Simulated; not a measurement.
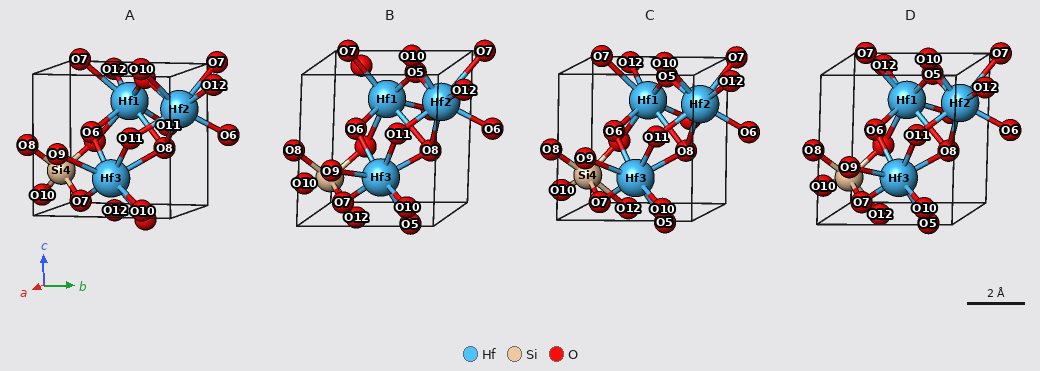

4 geometries from one relaxation of solid Hf3SiO8 (built on the monoclinic host type), in shuffled order. A ball-and-stick model of the cell of the calculation, seen slightly off an axis.

The calculation used DFT, r2SCAN, plane waves, PAW. Set-up: plane-wave cutoff 500 eV; k-point mesh 6 × 6 × 4; occupations fermi dirac; smearing width 0.02 eV; no spin polarisation; cell and atoms relaxed; force threshold 0.005 eV/Å.

Question: Order the frames from highest to lowest energy.

Answer: B, D, C, A. They are steps 0, 5, 7, 13, at +0.830 eV per cell of the calculation, +0.749 eV per cell of the calculation, +0.604 eV per cell of the calculation relative to the last. The largest move relative to the cell is that of O12, 0.73 Å along [−2 2 1]. By element the largest moves are O 0.73 Å, Si 0.36 Å, Hf 0.29 Å. The drawn cell changes as follows: a 5.048 → 4.998 Å (−1.0 %), b 5.017 → 4.998 Å (−0.4 %), c 5.341 → 4.998 Å (−6.4 %), α 87.6° → 90.0°, β 98.3° → 90.0°, γ 87.3° → 90.0°; the volume changes by −6.5 %. Among the contacts that change: Hf3–O12 3.220 → 2.056 Å, Hf2–O9 3.301 → 2.375 Å, Hf1–O10 3.248 → 2.375 Å, Si4–O12 1.810 → 2.635 Å. New bonds form, among them: Hf1–O10 (3.25 → 2.37 Å), Hf2–O9 (3.30 → 2.37 Å), Hf3–O12 (3.22 → 2.06 Å). Bonds break, among them: Si4–O12 (1.81 → 2.63 Å). Bond angles that change, for instance: O7–Si4–O10 143.0° → 109.5°, Hf3–O10–Si4 144.2° → 120.8°, Hf2–O7–Hf3 116.7° → 96.2°. The space group (tolerance 0.01 Å) goes from P1 (No. 1) to P-43m (No. 215). After 11 accepted moves (13 points after the start) the energy has fallen by 0.830 eV per cell of the calculation. The largest force component goes from 0.16 to 0.00096 eV/Å. The pressure goes from −6.07 to 0.04 GPa. The line search rejected the trial step at point 9 of the run, counted from 0. At 1 point the geometry stayed and the basis and grid were re-selected for the new cell (energy shift of 6.2 meV per cell of the calculation at most each time).

Timing: the r2SCAN relaxation behind this (12 atoms in its input) took 80 s on one NVIDIA H100 GPU, with 2 threads of AMD EPYC 7R13 (Zen 3). The machine was shared, so the time is rough. The program was a development build.
